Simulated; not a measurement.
# armchair SiC nanoribbon (N = 5, H edges): bands under strain, part 2 of 3

Aim: is the armchair SiC nanoribbon (N = 5, H edges) a metal or a semiconductor?

DFT PBE, plane waves, PAW; relaxation of a wire's period (the session's first sound run).

So far. Step 2 (Relaxation of atoms and period): The cell's length comes to 5.403 Å with spin left out.

### Step 3. The wire at its relaxed period

This step: DFT PBE, plane waves, PAW; bands of a perfect wire.

At the relaxed period the bands are computed along the axis; those that cross an energy going forward count the channels that a perfect wire would open there.

Input file input.yaml:

```yaml
crystal:
  lattice:
    - [15.66, 0.0, 0.0]
    - [0.0, 7.0, 0.0]
    - [0.0, 0.0, 5.4031501615]
  atoms:
    - { symbol: Si, position: [0.305742269, 0.5, 0.007592537] }
    - { symbol: Si, position: [0.500008111, 0.5, 0.000973425] }
    - { symbol: Si, position: [0.694273953, 0.5, 0.007592537] }
    - { symbol: C, position: [0.303665958, 0.5, 0.330692893] }
    - { symbol: C, position: [0.500008111, 0.5, 0.332751947] }
    - { symbol: C, position: [0.696350264, 0.5, 0.330692893] }
    - { symbol: H, position: [0.242217242, 0.5, 0.425773364] }
    - { symbol: H, position: [0.75779898, 0.5, 0.425773364] }
    - { symbol: Si, position: [0.400868942, 0.5, 0.499753373] }
    - { symbol: Si, position: [0.59914728, 0.5, 0.499753373] }
    - { symbol: C, position: [0.401580862, 0.5, 0.831994111] }
    - { symbol: C, position: [0.59843536, 0.5, 0.831994111] }
    - { symbol: H, position: [0.22275167, 0.5, 0.871409248] }
    - { symbol: H, position: [0.777264552, 0.5, 0.871409248] }
kpoints:
  mp_grid: { grid: [1, 1, 15] }
  band_path: { path: ["Γ", Z], npoints: 90 }
scf:
  occupations: { method: fermi_dirac, width: 0.05 }
hamiltonian:
  xc: pbe
output:
  dos: { e_range: [-5, 4] }
  write_potential: true
  write_density: true
  volumetric_format: npy
```

Started as:

```console
$ dft run input.yaml --threads 4 --pin off --max-ram 16384MiB --backend cpu --events-out ev --progress --plain --runs-dir out
```

Numbers of over 12 decimals in the logs are rounded to 6 here.

Output:

```text
[...]
Crystal: 14 atoms, lattice volume = 592.293 Å³
Basis set: ecut = 420 eV, 11585 PW (Γ)
Bands: 36, of which v1, the nominal top of the filled ones, is band 22 counted from 1 (21 counted from 0)
Symmetry: 4 space group operations
[...]
k-points: 8 of 15 (time reversal used)
[...]
SCF iter   1: F=—  HF=-4493.202543 eV  |F-HF|=—  |Δ(HF+E_count)|=         —  Δρ=1.93e-3  dr2=3.62e-2  ethr=1.77e-3  ⟨swp⟩=8.8  Hψ=1804  notcnv=0  defer=9
[...]
SCF iter   8: F=-4493.215702 eV  HF=-4493.215702 eV  |F-HF|=5.20e-9  |Δ(HF+E_count)|=   1.77e-7  Δρ=2.02e-6  dr2=2.99e-8  ethr=2.27e-10  ⟨swp⟩=13.5  Hψ=1433  notcnv=0
SCF 1 converged in 8 iterations: F = -4493.215702 eV  dr2 = 2.99e-8
[...]
NSCF: frozen V_eff on 91 k-points
WARN: The output density's exchange-correlation potential varies sharply where the density is thin. Do not read a vacuum level from v_tot or v_xc, or from such a field of the output density. On a cell that repeats whose density bears no net charge and no dipole along the vacuum's axis use v_es (v_loc + v_h of the components); under efield.dipole_correction with no amplitude use v_es + v_field, which holds any externa [...]
SCF converged after 8 iterations
Free energy (F): -4493.215702 eV
[...]
Internal energy: -4493.215702 eV  (E = F + TS)
E sigma→0 (E₀):  -4493.215702 eV
Fermi energy:    -1.042870 eV
[...]
--- Band table (eV; the first three rows and the last of 8) ---
  k-point 0: bands = [... 18 lower, -4.0540, -3.0450, -2.6458, -2.1348, 0.0582, 0.2610, 0.8672, 1.0720, ... 10 higher]
  k-point 1: bands = [... 18 lower, -4.0850, -3.0418, -2.7201, -2.1856, 0.0957, 0.3533, 0.8858, 1.0385, ... 10 higher]
  k-point 2: bands = [... 18 lower, -4.1832, -3.0556, -2.8924, -2.3258, 0.1989, 0.5862, 0.9433, 0.9626, ... 10 higher]
  k-point 7: bands = [... 18 lower, -4.4412, -3.8303, -3.4569, -2.8381, 0.2826, 1.0793, 1.7296, 1.7588, ... 10 higher]
```

Elapsed: 34 s, on 4 threads of Arm Neoverse V1, shared host; peak memory 1.4 GiB.

Reading the cycles: dr2 is the Hartree energy of the density residual (eV), the measure of convergence; HF is the Harris–Foulkes estimate of the energy, which meets the free energy F at convergence.

Numbers from this step:

- band gap: 2.193 eV

The electronic bands at the labelled points (eV, zero at the Fermi level):

```csv
point,band 19,band 20,band 21,band 22,band 23,band 24,band 25,band 26
Γ,-3.01,-2.00,-1.60,-1.09,1.10,1.30,1.91,2.11
Z,-3.48,-2.75,-2.45,-1.79,1.32,2.15,2.77,2.78
```

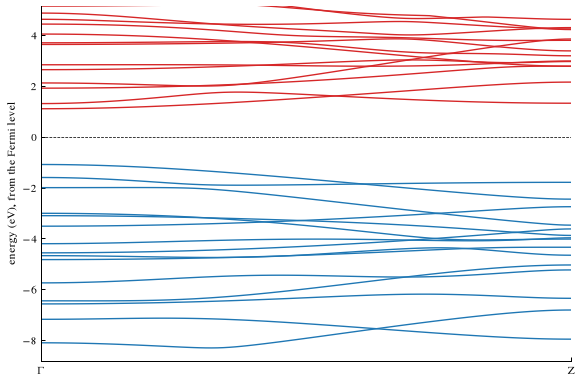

Electronic bands along the path; lines of filled and empty bands in two colours.

The gap is 2.19 eV, with spin left out.

The path shows a direct gap of 2.19 eV (valence top at Γ, conduction bottom at Γ).

### Step 4. At a strained period, period over the relaxed period 0.96, k-mesh 1×1×12

This step: DFT PBE, plane waves, PAW; relaxation at a fixed period.

The period is set to 0.96 times the relaxed one and the atoms relax within it: strain changes bond lengths and angles, which shifts the bands against each other. Against the first PBE run of this kind, the mesh along the wire has 12 points against 15.

The cell differs from the one that the last finished run ended in (c 5.403 → 5.187 Å).

input.yaml, as its differences from that of step 3:

```diff
@@ -4,3 +4,3 @@
     - [0.0, 7.0, 0.0]
-    - [0.0, 0.0, 5.4031501615]
+    - [0.0, 0.0, 5.1870241551]
   atoms:
@@ -21,3 +21,3 @@
 kpoints:
-  mp_grid: { grid: [1, 1, 15] }
+  mp_grid: { grid: [1, 1, 12] }
   band_path: { path: ["Γ", Z], npoints: 90 }
@@ -27,6 +27,6 @@
   xc: pbe
+relax:
+  max_steps: 40
+  f_tol: 0.02
 output:
-  dos: { e_range: [-5, 4] }
-  write_potential: true
-  write_density: true
-  volumetric_format: npy
+  stress: true
```

Output:

```text
Warning: output.stress: scf.convergence.dr2_threshold = 1e-7 eV (the SCF's general default) is looser than the 1.4e-9 eV advised for a printed stress (1e-10 eV for each atom of the cell: 14). What an SCF threshold leaves in a stress goes as its square root, and in the free energy as the threshold itself, and one threshold admits the most on a small cell: [figures from the program's tests cut] Every solve of this run  [...]
[...]
Crystal: 14 atoms, lattice volume = 568.602 Å³
Basis set: ecut = 420 eV, 11135 PW (Γ), exchange–correlation on 216×96×72 points (8 copies of the dense FFT grid, shifted against one another)
Bands: 36, of which v1, the nominal top of the filled ones, is band 22 counted from 1 (21 counted from 0)
Symmetry: 4 space group operations
[...]
k-points: 7 of 12 (time reversal used)
[...]
SCF iter   1: F=—  HF=-4492.742941 eV  |F-HF|=—  |Δ(HF+E_count)|=         —  Δρ=2.09e-3  dr2=4.63e-2  ethr=1.77e-3  ⟨swp⟩=9.0  Hψ=1624  notcnv=0  defer=10
[...]
SCF iter   6: F=-4492.752475 eV  HF=-4492.752476 eV  |F-HF|=3.20e-7  |Δ(HF+E_count)|=   1.74e-5  Δρ=1.85e-5  dr2=2.64e-6  ethr=2.27e-8  ⟨swp⟩=5.0  Hψ=829  notcnv=0
SCF 1 converged in 6 iterations: F = -4492.752475 eV  dr2 = 2.64e-6
[...]
relax step   1: F+E_penalty+E_count = -4492.75247531 eV  Δ(F+E_penalty+E_count) = +0.000e0 eV  max|allowed force component| = 1.533e0 eV/Å  Δτ_max = 0.0000 Å  (6 SCF iters, dr2 threshold 1.00e-5 eV, accepted)
[...]
SCF iter   5: F=-4492.893724 eV  HF=-4492.893744 eV  |F-HF|=2.03e-5  |Δ(HF+E_count)|=   5.45e-6  Δρ=5.38e-5  dr2=2.92e-5  ethr=2.27e-7  ⟨swp⟩=3.0  Hψ=860  notcnv=0
SCF 2 converged in 5 iterations: F = -4492.893724 eV  dr2 = 2.92e-5
[...]
relax step   2: F+E_penalty+E_count = -4492.89372360 eV  Δ(F+E_penalty+E_count) = -1.412e-1 eV  max|allowed force component| = 7.853e-1 eV/Å  Δτ_max = 0.0545 Å  (5 SCF iters, dr2 threshold 1.00e-4 eV, accepted)
SCF iter   1: F=—  HF=-4492.966027 eV  |F-HF|=—  |Δ(HF+E_count)|=         —  Δρ=3.63e-3  dr2=6.23e-2  ethr=1.52e-3  ⟨swp⟩=4.0  Hψ=662  notcnv=0  defer=51
[...]
SCF iter   5: F=-4492.949543 eV  HF=-4492.949564 eV  |F-HF|=2.09e-5  |Δ(HF+E_count)|=   6.23e-6  Δρ=5.57e-5  dr2=3.10e-5  ethr=8.76e-8  ⟨swp⟩=3.3  Hψ=920  notcnv=0
SCF 3 converged in 5 iterations: F = -4492.949543 eV  dr2 = 3.10e-5
[...]
relax step   3: F+E_penalty+E_count = -4492.94954332 eV  Δ(F+E_penalty+E_count) = -5.582e-2 eV  max|allowed force component| = 1.163e-1 eV/Å  Δτ_max = 0.0477 Å  (5 SCF iters, dr2 threshold 3.85e-5 eV, accepted)
[...]
relax step   4: F+E_penalty+E_count = -4492.95080532 eV  Δ(F+E_penalty+E_count) = -1.262e-3 eV  max|allowed force component| = 4.460e-2 eV/Å  Δτ_max = 0.0172 Å  (5 SCF iters, dr2 threshold 8.45e-7 eV, accepted)
SCF iter   1: F=—  HF=-4492.950563 eV  |F-HF|=—  |Δ(HF+E_count)|=         —  Δρ=1.87e-4  dr2=2.03e-4  ethr=2.34e-6  ⟨swp⟩=2.0  Hψ=558  notcnv=0  defer=51
[...]
SCF iter   5: F=-4492.951054 eV  HF=-4492.951054 eV  |F-HF|=1.11e-9  |Δ(HF+E_count)|=   4.14e-8  Δρ=2.07e-6  dr2=2.13e-8  ethr=2.27e-10  ⟨swp⟩=5.0  Hψ=808  notcnv=0
SCF 5 converged in 5 iterations: F = -4492.951054 eV  dr2 = 2.13e-8
relax step   5: F+E_penalty+E_count = -4492.95105415 eV  Δ(F+E_penalty+E_count) = -2.488e-4 eV  max|allowed force component| = 4.102e-3 eV/Å  Δτ_max = 0.0029 Å  (5 SCF iters, accepted)
[...]
the band table was solved once a step of the walk had ended and its energy, with any forces and stress, was formed, with the checks that follow a solve (1824 applications of the Hamiltonian). They found nothing against the state; the energy, forces and stress were not computed again (output.eigenvalues in the input reference)
[...]
SCF converged after 5 iterations
Free energy (F): -4492.951054 eV
[...]
Internal energy: -4492.951054 eV  (E = F + TS)
E sigma→0 (E₀):  -4492.951054 eV
Fermi energy:    -0.868569 eV
[...]
--- Forces (eV/Å), atoms counted from 1 ---
  atom   1  Si    -0.00066288     0.00000000     0.00167087
  atom   2  Si    -0.00000000     0.00000000     0.00328406
  atom   3  Si     0.00066288    -0.00000000     0.00167087
  atom   4  C     -0.00410190     0.00000000    -0.00005605
  atom   5  C      0.00000000     0.00000000    -0.00046722
  atom   6  C      0.00410190    -0.00000000    -0.00005605
  atom   7  H     -0.00233061     0.00000000    -0.00056142
  atom   8  H      0.00233061    -0.00000000    -0.00056142
  atom   9  Si     0.00247820    -0.00000000    -0.00093757
  atom  10  Si    -0.00247820     0.00000000    -0.00093757
  atom  11  C     -0.00003111     0.00000000    -0.00305220
  atom  12  C      0.00003111    -0.00000000    -0.00305220
  atom  13  H      0.00084211    -0.00000000     0.00150062
  atom  14  H     -0.00084211     0.00000000     0.00150062
  max |Σ_I F_I| component: 5.47e-5 eV/Å
--- Stress (GPa, compression-positive) ---
        0.008896      -0.000000      -0.000000
       -0.000000       0.280602      -0.000000
       -0.000000      -0.000000       3.639807
  P = ⅓ Tr σ = 1.3098 GPa (13.098 kbar)
--- Band table (eV; the first three rows and the last of 7) ---
  k-point 0: bands = [... 18 lower, -3.6946, -3.0460, -2.3837, -1.9940, 0.2943, 0.6316, 1.0053, 1.3113, ... 10 higher]
  k-point 1: bands = [... 18 lower, -3.7241, -3.0345, -2.5114, -2.0698, 0.3336, 0.7650, 1.0349, 1.2565, ... 10 higher]
  k-point 2: bands = [... 18 lower, -3.8385, -3.0208, -2.8105, -2.2759, 0.4441, 0.9232, 1.1282, 1.2942, ... 10 higher]
  k-point 6: bands = [... 18 lower, -4.4249, -3.7077, -3.4216, -2.7854, 0.3182, 1.1833, 1.8022, 1.9441, ... 10 higher]
--- Relaxed structure (5 steps of the walk, 5 accepted, 0 SCFs on fresh bases) ---
  F+E_penalty+E_count = -4492.95105415 eV   max|allowed force component| = 4.102e-3 eV/Å
  atoms:
    - { symbol: Si, position: [0.302134, 0.500000, 0.00241301] }
    - { symbol: Si, position: [0.500008111, 0.500000, -0.00222548] }
    - { symbol: Si, position: [0.697883, 0.500000, 0.00241301] }
    - { symbol: C, position: [0.299717, 0.500000, 0.335379] }
    - { symbol: C, position: [0.500008111, 0.500000, 0.336181] }
    - { symbol: C, position: [0.700299, 0.500000, 0.335379] }
    - { symbol: H, position: [0.240311, 0.500000, 0.444188] }
    - { symbol: H, position: [0.759705, 0.500000, 0.444188] }
    - { symbol: Si, position: [0.399444, 0.500000, 0.496232] }
    - { symbol: Si, position: [0.600572, 0.500000, 0.496232] }
    - { symbol: C, position: [0.400240, 0.500000, 0.835725] }
    - { symbol: C, position: [0.599777, 0.500000, 0.835725] }
    - { symbol: H, position: [0.220887, 0.500000, 0.853164] }
    - { symbol: H, position: [0.779129, 0.500000, 0.853164] }
```

Wall time 41 s (4 threads); peak memory 1.4 GiB.

The steps of the relaxation:

```csv
step,energy less that of the first step (eV),largest force component (eV/Å)
1,0.0000,1.5330
2,-0.1412,0.7853
3,-0.1971,0.1163
4,-0.1983,0.0446
5,-0.1986,0.0041
```

The run keeps the 4 symmetry operations that it works with, so distortions that break them were not tested.

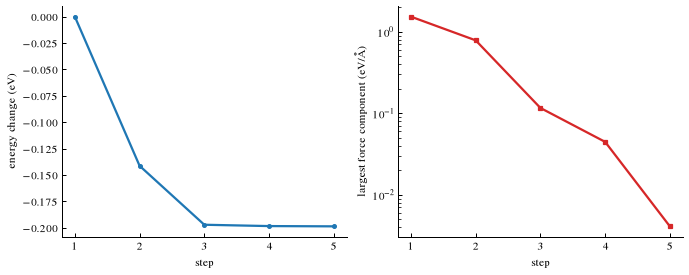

Energy and largest force along the relaxation.

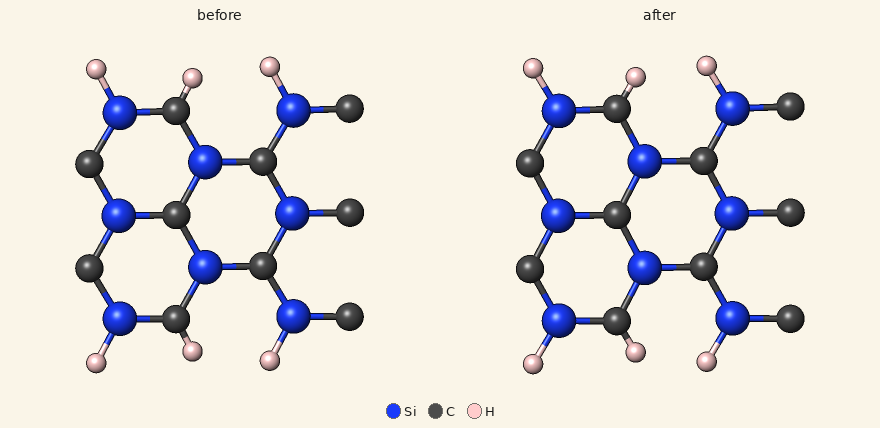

The structure before and after the relaxation, drawn at the same scale.

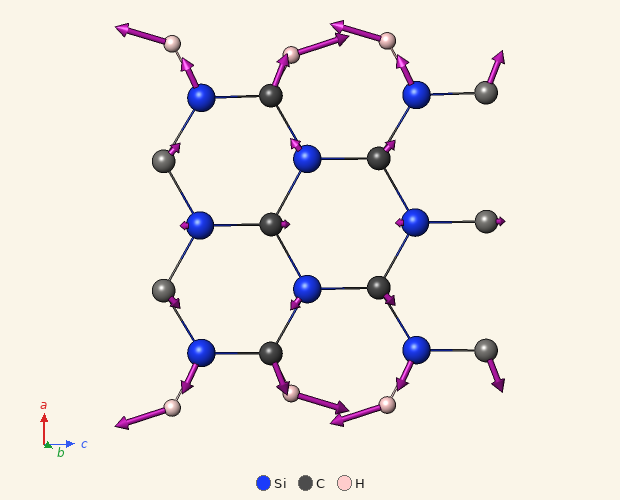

Displacements in the relaxation, exaggerated; the longest in the cell stands for 0.10 Å. Some periodic images of atoms are drawn too.

The atoms that moved most (Å):

```csv
atom,dx,dy,dz,length
H8,0.030,0.000,0.096,0.100
H7,-0.030,0.000,0.096,0.100
H14,0.029,0.000,-0.095,0.099
H13,-0.029,0.000,-0.095,0.099
C4,-0.062,0.000,0.024,0.066
C6,0.062,0.000,0.024,0.066
Si3,0.057,0.000,-0.027,0.063
Si1,-0.057,0.000,-0.027,0.063
```

Final coordinates:

```xyz
14
Lattice="15.6600 0.0000 0.0000 0.0000 7.0000 0.0000 0.0000 0.0000 5.1870" Properties=species:S:1:pos:R:3
Si    4.7314    3.5000    0.0125
Si    7.8301    3.5000   -0.0115
Si   10.9288    3.5000    0.0125
C     4.6936    3.5000    1.7396
C     7.8301    3.5000    1.7438
C    10.9667    3.5000    1.7396
H     3.7633    3.5000    2.3040
H    11.8970    3.5000    2.3040
Si    6.2553    3.5000    2.5740
Si    9.4050    3.5000    2.5740
C     6.2678    3.5000    4.3349
C     9.3925    3.5000    4.3349
H     3.4591    3.5000    4.4254
H    12.2012    3.5000    4.4254
```

Numbers from this step:

- band gap: 2.288 eV

Electronic bands along the path, in eV, zero at the Fermi level:

```csv
point,band 19,band 20,band 21,band 22,band 23,band 24,band 25,band 26
Γ,-2.83,-2.18,-1.52,-1.13,1.16,1.50,1.87,2.18
Z,-3.56,-2.84,-2.55,-1.92,1.19,2.05,2.67,2.81
```

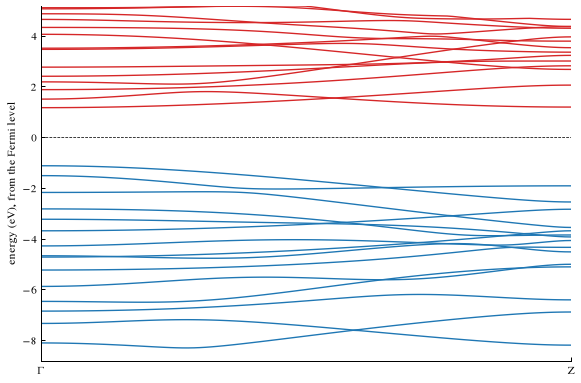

Electronic bands along the path; lines of filled and empty bands in two colours.

The gap is 2.29 eV, against 2.19 eV under PBE at the relaxed period.

### Step 5. Strain along the wire, period over the relaxed period 0.98, k-mesh 1×1×12

The period is set to 0.98 times the relaxed one and the atoms relax within it: strain changes bond lengths and angles, which shifts the bands against each other. Against the first PBE run of this kind, the mesh along the wire has 12 points against 15.

The cell differs from the one that the last finished run ended in (c 5.187 → 5.295 Å).

input.yaml, as its differences from that of step 4:

```diff
@@ -4,3 +4,3 @@
     - [0.0, 7.0, 0.0]
-    - [0.0, 0.0, 5.1870241551]
+    - [0.0, 0.0, 5.2950871583]
   atoms:
```

Output:

```text
[...]
Crystal: 14 atoms, lattice volume = 580.447 Å³
Basis set: ecut = 420 eV, 11327 PW (Γ), exchange–correlation on 216×96×72 points (8 copies of the dense FFT grid, shifted against one another)
Bands: 36, of which v1, the nominal top of the filled ones, is band 22 counted from 1 (21 counted from 0)
Symmetry: 4 space group operations
[...]
- { symbol: C, position: [0.698307, 0.5, 0.333183] }
    - { symbol: H, position: [0.241137, 0.5, 0.434568] }
    - { symbol: H, position: [0.758879, 0.5, 0.434568] }
    - { symbol: Si, position: [0.400181, 0.5, 0.498272] }
    - { symbol: Si, position: [0.599835, 0.5, 0.498272] }
    - { symbol: C, position: [0.400977, 0.5, 0.833852] }
    - { symbol: C, position: [0.599039, 0.5, 0.833852] }
    - { symbol: H, position: [0.222063, 0.5, 0.861938] }
    - { symbol: H, position: [0.777953, 0.5, 0.861938] }
[key lines of the parts left out:]
SCF converged after 5 iterations
Free energy (F): -4493.150590 eV
Fermi energy:    -0.953114 eV
P = ⅓ Tr σ = 0.6800 GPa (6.800 kbar)
```

Run time: 38 s. Hardware: 4 threads; peak memory 1.4 GiB; 2.5 min of CPU time.

The steps of the relaxation:

```csv
step,energy less that of the first step (eV),largest force component (eV/Å)
1,0.0000,0.6745
2,-0.0324,0.3484
3,-0.0445,0.0492
4,-0.0447,0.0195
```

Forces are held to the 4 operations that the run works with; a distortion that breaks them can't arise in this run.

The atoms that moved most (Å):

```csv
atom,dx,dy,dz,length
H14,0.011,0.000,-0.050,0.051
H13,-0.011,0.000,-0.050,0.051
H7,-0.017,0.000,0.047,0.050
H8,0.017,0.000,0.047,0.050
C6,0.031,0.000,0.013,0.033
C4,-0.031,0.000,0.013,0.033
Si3,0.027,0.000,-0.013,0.030
Si1,-0.027,0.000,-0.013,0.030
```

Final coordinates:

```xyz
14
Lattice="15.6600 0.0000 0.0000 0.0000 7.0000 0.0000 0.0000 0.0000 5.2951" Properties=species:S:1:pos:R:3
Si    4.7611    3.5000    0.0276
Si    7.8301    3.5000   -0.0018
Si   10.8992    3.5000    0.0276
C     4.7248    3.5000    1.7642
C     7.8301    3.5000    1.7709
C    10.9355    3.5000    1.7642
H     3.7762    3.5000    2.3011
H    11.8841    3.5000    2.3011
Si    6.2668    3.5000    2.6384
Si    9.3934    3.5000    2.6384
C     6.2793    3.5000    4.4153
C     9.3810    3.5000    4.4153
H     3.4775    3.5000    4.5640
H    12.1827    3.5000    4.5640
```

The electronic bands at the labelled points (eV, zero at the Fermi level):

```csv
point,band 19,band 20,band 21,band 22,band 23,band 24,band 25,band 26
Γ,-2.92,-2.09,-1.57,-1.11,1.13,1.40,1.89,2.14
Z,-3.52,-2.80,-2.51,-1.86,1.25,2.10,2.72,2.82
```

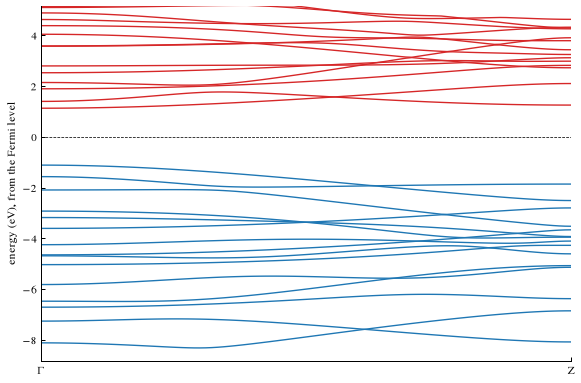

Electronic bands along the path; lines of filled and empty bands in two colours.

The gap is 2.24 eV, against 2.19 eV under PBE at the relaxed period.

[end of part 2 of 3]

[Logs are printed without paths, hosts, clocks, repeated set-up lines and the standing remarks that a program may print on its own settings, such as how far it seeks lower states.]

[Hosts, paths, dates, database ids (printed as entryN), source tags and the programs' standing remarks are cut or masked in the printed files.]
